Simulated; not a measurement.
ZnO: band-structure calculation

- system: ZnO (P6₃/mmc, 4 atoms in the cell)
- method: DFT, r2SCAN+rVV10, plane waves, PAW, no spin polarisation

The structure was built on a prototype by a generator. The geometry comes from this level: r2scan-rvv10.

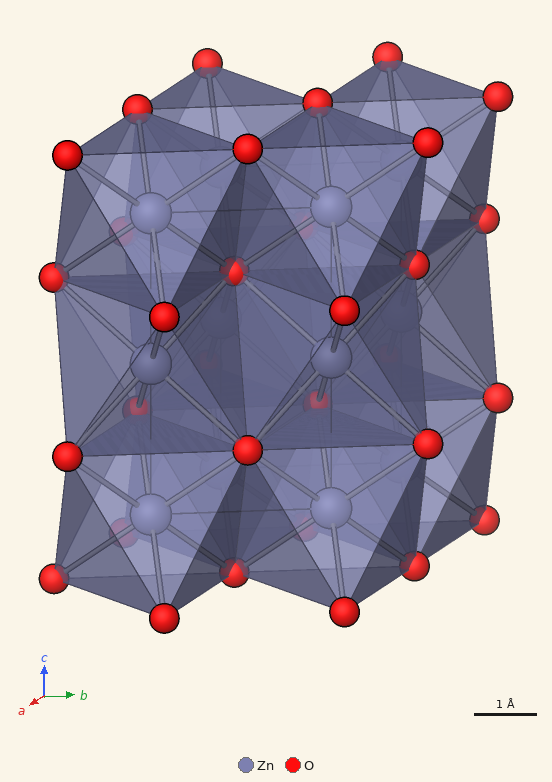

**Figure 1.** The structure (polyhedral view of the cell of the calculation, seen slightly off an axis; polyhedra are completed across the faces of the cell).

## Input file
```yaml
crystal:
  lattice:
    - [2.9662927299, 0.0, 0.0]
    - [-1.4831463649, 2.5688848591, 0.0]
    - [0.0, 0.0, 5.114265728]
  atoms:
    - { symbol: Zn, position: [0.0, 0.0, 0.0] }
    - { symbol: Zn, position: [0.0, 0.0, 0.5] }
    - { symbol: O, position: [0.3333333333, 0.6666666667, 0.25] }
    - { symbol: O, position: [0.6666666667, 0.3333333333, 0.75] }
kpoints:
  mp_grid: { grid: [12, 12, 6] }
  band_path:
    path:
      - [0.0, 0.0, 0.0]
      - [0.5, 0.0, 0.0]
      - [0.3333333333, 0.3333333333, 0.0]
      - [0.0, 0.0, 0.5]
      - [0.5, 0.0, 0.5]
      - [0.3333333333, 0.3333333333, 0.5]
    npoints: 1
hamiltonian:
  xc: r2scan
  dispersion: rvv10
scf:
  occupations: { method: fermi_dirac, width: 0.03 }
  n_extra_bands: 5
output:
  forces: true
  stress: true
  eigenvalues: true
```

Launched with:
```bash
dft run input.yaml --threads 2 --pin off --max-ram 2211MiB --backend cpu --events-out ev --progress --plain --runs-dir out
```

## What the program printed
```
scf.n_extra_bands = 5 over 18 filled bands (N_el = 36.0): the run solves 23 bands
Engine: dft, aarch64-unknown-linux-gnu
Pseudopotentials: kind: paw
Pseudopotential: Zn, paw, valence charge 12, recommended cutoff 500 eV (meta_gga), Zn.paw
Pseudopotential: O, paw, valence charge 6, recommended cutoff 500 eV (meta_gga), O.paw
Functional definition: r2SCAN+rVV10
  parameter k0 = 0.174
  parameter k1 = 0.065
  parameter a1 = 4.9479
  exchange = r2scan_x(k0 = k0, k1 = k1, a1 = a1)
  correlation = r2scan_c + rvv10(11.95, 0.0093)
Crystal: 4 atoms, lattice volume = 38.971 Å³
Basis set: ecut = 500 eV, 991 PW (Γ), exchange–correlation on 100×100×180 points (64 copies of the dense FFT grid, shifted against one another)
Bands: 23, of which v1, the nominal top of the filled ones, is band 18 counted from 1 (17 counted from 0)
Symmetry: 24 space group operations
Space group: P63/mmc (ITA 194), of the structure as read, at distance tolerance 3.4e-5 Å
k-points: 76 of 864
Non-local potential: Zn, projectors of the file, l = 0: 2, l = 1: 2, l = 2: 3, l = 3: 1
Non-local potential: O, projectors of the file, l = 0: 2, l = 1: 2, l = 2: 1
PAW form: soft (Blöchl's): semilocal exchange-correlation on the pseudo side does not see the compensation charge
rVV10 density: all electrons in the spheres
PAW frozen core: Zn, regenerated for the run's functional (the file was generated under x = pbe(κ = 0.804, μ = 0.2195149727645171), c = pbe(β = 0.06672455060314922))
PAW frozen core: O, regenerated for the run's functional (the file was generated under x = pbe(κ = 0.804, μ = 0.2195149727645171), c = pbe(β = 0.06672455060314922))
PAW one-centre angular grid: Zn, 590 points (default); XC on 261 of its mesh's 2673 points in the sphere
PAW one-centre angular grid: O, 302 points (default); XC on 160 Gauss nodes
Initial density: superposition of atomic densities (neutral atoms: chi_scale 0, normalization atom), corrected by the library's trained network
Initial wavefunctions: pseudopotential atomic-orbital guess
Functional: x = r2scan, c = r2scan + rvv10(b = 11.95, C = 0.0093); τ floored in thin density (d = 2e-4 eV/Å³)
SCF iter   1: F=—  HF=-7786.353210 eV  |F-HF|=—  |Δ(HF+E_count)|=         —  Δρ=2.18e-2  dr2=8.50e-2  dr2_τ=8.72e-2  ethr=1.77e-3  ⟨swp⟩=5.6  Hψ=7889  notcnv=0
preconditioner: auto → none  [insulator: Δε(μ)=1.413 eV  Ē_g=15.323 eV  σ=0.030 eV  W_gap=1.00  n_scr=10 (ndim 8)  ℏωp=35.7 eV  f_vac=0.000  D(μ)=0.00/eV (n_scr^D=0)  ε∞_Penn≈6.4]
SCF iter   2: F=—  HF=-7786.385487 eV  |F-HF|=—  |Δ(HF+E_count)|=   3.23e-2  Δρ=4.34e-3  dr2=6.94e-3  dr2_τ=6.14e-4  ethr=2.36e-4  ⟨swp⟩=2.6  Hψ=3945  notcnv=0  defer=75
SCF iter   3: F=—  HF=-7786.381963 eV  |F-HF|=—  |Δ(HF+E_count)|=   3.52e-3  Δρ=4.75e-3  dr2=3.23e-3  dr2_τ=3.08e-4  ethr=1.93e-5  ⟨swp⟩=2.0  Hψ=3196  notcnv=0  defer=75
SCF iter   4: F=—  HF=-7786.381986 eV  |F-HF|=—  |Δ(HF+E_count)|=   2.23e-5  Δρ=2.07e-3  dr2=1.26e-3  dr2_τ=1.22e-4  ethr=8.97e-6  ⟨swp⟩=2.4  Hψ=3001  notcnv=0  defer=75
SCF iter   5: F=—  HF=-7786.381718 eV  |F-HF|=—  |Δ(HF+E_count)|=   2.67e-4  Δρ=1.65e-4  dr2=4.43e-6  dr2_τ=1.19e-6  ethr=3.51e-6  ⟨swp⟩=2.3  Hψ=2832  notcnv=0  defer=75
SCF iter   6: F=—  HF=-7786.381720 eV  |F-HF|=—  |Δ(HF+E_count)|=   1.28e-6  Δρ=4.61e-5  dr2=3.32e-7  dr2_τ=2.54e-8  ethr=1.23e-8  ⟨swp⟩=2.6  Hψ=3149  notcnv=0  defer=75
SCF iter   7: F=-7786.381720 eV  HF=-7786.381720 eV  |F-HF|=6.07e-10  |Δ(HF+E_count)|=   3.64e-8  Δρ=2.34e-6  dr2=1.57e-9  dr2_τ=9.52e-11  ethr=2.78e-10  ⟨swp⟩=8.9  Hψ=8586  notcnv=0
SCF 1 converged in 7 iterations: F = -7786.381720 eV  dr2 = 1.57e-9
  greatest PAW one-centre occupation: 0.993 electrons in one spin orbital (limit 2), on the Zn atom at site 1 (counted from 0), in its partial waves of l = 2
NSCF: frozen V_eff on 6 k-points
SCF converged after 7 iterations
Free energy (F): -7786.381720 eV
Harris-Foulkes:  -7786.381720 eV  (|F-HF|=6.07e-10)
Internal energy: -7786.381720 eV  (E = F + TS)
E sigma→0 (E₀):  -7786.381720 eV
Fermi energy:    10.457729 eV
--- Per-component energies (eV) ---
  E_band       = 141.221233
  E_kinetic    = 614.558088
  E_local      = -3462.983822  (includes V_loc(G=0)·N_el)
  E_nonlocal   = 1345.679722
  E_hartree    = 1428.311495
  E_xc         = -390.675824
  E_vxc        = -315.421211  (∫ρ·V_xc dr)
  E_paw        = -4032.659840  (= ΣΔE_a)
  E_vpaw       = -916.055143  (= ΣTr[D̂ρ^β])
  E_aug_tail   = 0.001499  (compensation charges beyond the density's cutoff)
  E_vtau       = 18.820161  (kinetic-family band-sum trace: ∫τ·v_τ [+ j·A + Jᵃ·Aᵃ] dr)
  E_ewald      = -3288.183918
  E_core_change = -0.429119  (= ΣΔE_core)
  E_smearing   = -0.000000  (= −TS)
  E_closure    = 0.000000  (closes the sum)
  Σ components = -7786.381720   (vs F -7786.381720, Δ=0.00e0)
--- Forces (eV/Å), atoms counted from 1 ---
  atom   1  Zn    -0.00000000     0.00000000     0.00000000
  atom   2  Zn     0.00000000    -0.00000000     0.00000000
  atom   3  O     -0.00000000     0.00000000     0.00000000
  atom   4  O      0.00000000    -0.00000000     0.00000000
  max |Σ_I F_I| component: 2.78e-17 eV/Å
--- Stress (GPa, compression-positive) ---
        0.008479       0.000000       0.000000
        0.000000       0.008479       0.000000
        0.000000       0.000000      -0.011025
  P = ⅓ Tr σ = 0.0020 GPa (0.020 kbar)
--- Band table (eV; the first three rows and the last of 76) ---
  k-point 0: bands = ["-9.8395", "-8.6536", "2.1858", "3.7444", "3.7444", "4.0054", "4.6836", "4.6836", "4.7387", "4.7387", "5.1793", "5.1793", "6.1673", "8.0122", "8.4363", "8.4363", "9.7449", "9.7449", "11.1117", "16.1257", "19.3289", "24.7805", "24.7805"]
  k-point 1: bands = ["-9.7712", "-8.7472", "2.4001", "3.8036", "3.8036", "4.0237", "4.6754", "4.6754", "4.7060", "4.7060", "5.1139", "5.1139", "6.0932", "7.4377", "8.5540", "8.5540", "9.6767", "9.6767", "11.7576", "15.9133", "19.5678", "24.8898", "24.8898"]
  k-point 2: bands = ["-9.5777", "-8.9901", "2.9667", "3.9723", "3.9723", "3.9883", "4.4849", "4.4849", "4.7695", "4.7695", "4.9845", "4.9845", "5.9424", "6.4908", "8.8433", "8.8433", "9.4802", "9.4802", "12.9897", "15.2615", "20.3273", "23.3377", "25.2359"]
  k-point 75: bands = ["-8.3275", "-8.3275", "3.4157", "3.4157", "3.8896", "3.8896", "3.9838", "3.9838", "4.8533", "4.8533", "5.3023", "5.3023", "5.7625", "5.7625", "6.3960", "6.3960", "9.3985", "9.3985", "17.9727", "17.9727", "18.3389", "18.3389", "21.5174"]
```

## File bands.tsv
```
# k_distance	band_0	band_1	band_2	band_3	band_4	band_5	band_6	band_7	band_8	band_9	band_10	band_11	band_12	band_13	band_14	band_15	band_16	band_17	band_18	band_19	band_20	band_21	band_22
# fermi_ev = 10.457729
# lock_threshold_ev = 1e-6
# [0, 0, 0] at k_distance = 0.000000
# [0.5, 0, 0] at k_distance = 1.222940
# [0.3333333333, 0.3333333333, 0] at k_distance = 1.929005
# [0, 0, 0.5] at k_distance = 3.468957
# [0.5, 0, 0.5] at k_distance = 4.691897
# [0.3333333333, 0.3333333333, 0.5] at k_distance = 5.397962
# levels_relative_to = fermi_ev
# free_energy_ev = -7786.381720
# largest_residual_norms_ev = 4.921e-4 6.024e-4 7.289e-4 1.360e-3 1.082e-3 8.458e-4 7.162e-4 7.394e-4 5.298e-4 8.449e-4 9.338e-4 9.870e-4 1.208e-3 2.113e-3 7.299e-4 1.926e-3 1.062e-3 1.278e-3 2.018e-3 2.369e-3 1.419e-3 9.162e-4 2.420e-3
0.000000	-20.297249	-19.111371	-8.271909	-6.713364	-6.713364	-6.452311	-5.774127	-5.774127	-5.718993	-5.718993	-5.278433	-5.278433	-4.290393	-2.445508	-2.021472	-2.021472	-0.712793	-0.712793	0.653941	5.668006	8.871175	14.322751	14.322751
1.222940	-18.933383	-18.865596	-8.178253	-7.039269	-6.803752	-6.329586	-5.689028	-5.604373	-5.355103	-5.341997	-5.271540	-5.140426	-5.022741	-4.804732	-4.192962	-3.371232	-1.461711	-0.766669	6.094801	6.589379	7.165932	10.140091	11.088649
1.929005	-18.787767	-18.787767	-7.526012	-7.107820	-7.107820	-6.517020	-6.517020	-5.449252	-5.449252	-5.400471	-5.400471	-5.050732	-4.917571	-4.538359	-2.847766	-2.847766	-2.577430	-2.577430	6.228495	8.182604	9.349697	9.349697	10.534131
3.468957	-19.753739	-19.753739	-6.826489	-6.826489	-6.237651	-6.237651	-6.237651	-6.237651	-5.592763	-5.592763	-5.592763	-5.592763	-4.504326	-4.504326	-1.274121	-1.274121	-1.274121	-1.274121	3.776902	3.776902	11.151900	11.151900	15.399609
4.691897	-18.894688	-18.894688	-7.509641	-7.509641	-6.456010	-6.456010	-6.263025	-6.263025	-5.717274	-5.717274	-5.314523	-5.314523	-4.715672	-4.715672	-2.144933	-2.144933	-1.931142	-1.931142	5.177355	5.177355	10.020966	10.020966	11.676488
5.397962	-18.785183	-18.785183	-7.041987	-7.041987	-6.568099	-6.568099	-6.473954	-6.473954	-5.604410	-5.604410	-5.155460	-5.155460	-4.695245	-4.695245	-4.061769	-4.061769	-1.059272	-1.059272	7.514974	7.514974	7.881177	7.881177	11.059623
```

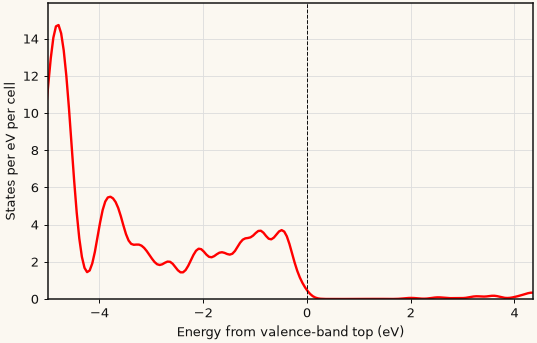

**Figure 2.** Density of states (the curve is built from the levels of the k mesh with Gaussians 0.3 eV wide, which also blur the band edges), with energies from the valence-band top. There is a gap of 1.37 eV on the k-point mesh. Small ripples come from the finite k-point mesh.

## Summary

| quantity | value |
| --- | --- |
| outcome | converged |
| space group (tolerance 0.01 Å) | P6₃/mmc (194) |
| electrons treated | 36 |
| free energy | −7786.3817 eV |
| Fermi energy | 10.458 eV |
| gap on the k-point mesh | 1.37 eV |
| pressure | 0.00 GPa |
| largest force (length of the vector) | under 0.001 eV/Å |
| hardware | 2 threads of Arm Neoverse V2, 24 GiB of memory available, shared host |
| wall time | 5.5 s (CPU time 11 s) |
| peak memory | 0.49 GiB |
